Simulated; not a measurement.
Geometry optimisation.

Program: an electronic-structure code.

```
crystal:
  lattice:
    - [-2.3564515424, 2.3564515424, 3.5849972594]
    - [2.3564515424, -2.3564515424, 3.5849972594]
    - [2.3564515424, 2.3564515424, -3.5849972594]
  atoms:
    - { symbol: K, position: [0.0, 0.0, 0.0] }
basis:
  ecutwfc: 420
kpoints:
  mp_grid: { grid: [16, 16, 16] }
hamiltonian:
  xc: pbesol
scf:
  occupations: { method: gaussian, width: 0.1 }
output:
  forces: true
  stress: true
  eigenvalues: true
relax:
  adjacent_minimum: "off"
  f_tol: 0.01
  max_steps: 80
  cell: { stress_tol: 0.05 }
```

How does the optimisation go?

The optimisation met its thresholds at geometry 6, counting the start as the first. The energy fell by about 11 meV/atom from the first step to the last. All forces vanish by symmetry, so only the cell moves. The volume shrinks from 79.6 to 71.0 Å³ per atom (−11 %), overshooting to 70.2 at step 3, as the pressure goes from −0.34 GPa to about 0 GPa.

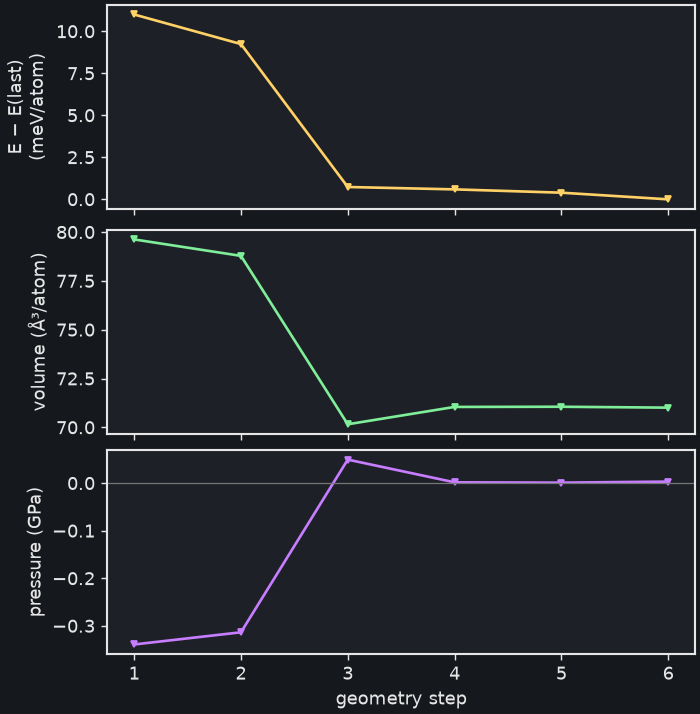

History of the run, step by step. Atoms and cell relax. A closing SCF on a freshly chosen basis isn't drawn.

The PBEsol cell relaxation behind this needed 2.5 min (wall time) on one thread (processor not recorded). The program was a development build.
